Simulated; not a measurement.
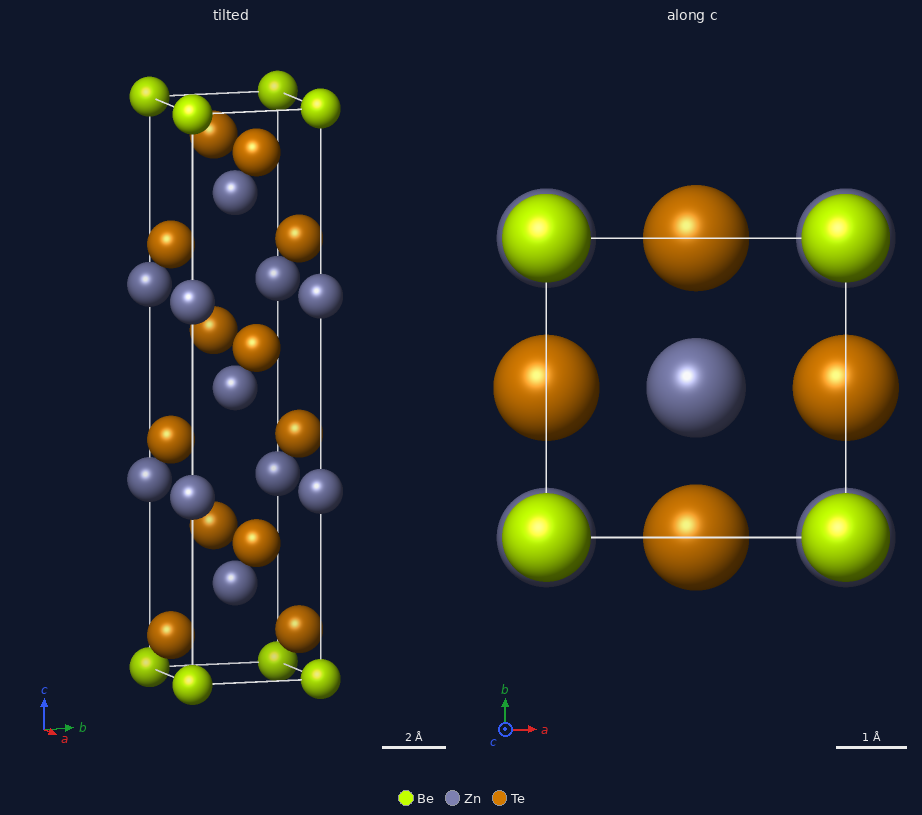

Drawn in the spheres-only manner and seen slightly off an axis and along the c axis. The edges of the conventional unit cell are marked.

BeZn₅Te₆, space group P-4m2 (No. 115), a = 4.303 Å, b = 4.303 Å, c = 18.343 Å, α = 90.00°, β = 90.00°, γ = 90.00°. Provenance: a structure type filled with these elements by a generator (whether the compound takes this form wasn't checked). Earlier steps of the study may have refined or changed the cell and positions. The program was used for an electronic-structure calculation on it.

This one geometry was computed with an electronic-structure code (DFT, plane waves, PAW) at three levels of theory: LDA, r2SCAN and PBE.

Q: Which level gives the highest pressure at this volume, and what does that say about its equilibrium volume?

A: Highest: PBE (0.0 GPa), which points to the largest equilibrium volume. Lowest, with the smallest volume: LDA (-4.0 GPa). Levels within 0.5 GPa of each other can't be told apart.

Q: How does the band gap change with the level of theory?

A: LDA: a gap of 1.13 eV, direct; PBE: a gap of 1.35 eV, direct; r2SCAN: a gap of 1.90 eV, direct.

Q: Collect the results in a table.

A:
| level | cutoff (eV) | k-mesh of the run's cell | gap (eV) | pressure (GPa) |
| --- | --- | --- | --- | --- |
| LDA | 420 | 6×6×2 | 1.13 | -4.0 |
| r2SCAN | 500 | 6×6×2 | 1.90 | -1.3 |
| PBE | 420 | 6×6×2 | 1.35 | 0.0 |

Gaps are taken on the k-mesh, the band path or extra points of each run.

Wall times with 12 atoms in the input: PBE single point, 2.9 min; LDA single point, 2.9 min; r2SCAN single point, 4.5 min. They ran on one thread of AMD EPYC 9R45 (Zen 5). Launch command: `dft run input.yaml --threads 1 --pin off --max-ram 2560MiB --backend cpu --events-out ev --progress --plain --runs-dir out`. This isn't a like-for-like benchmark. The hosts were shared, and the program was a development build.
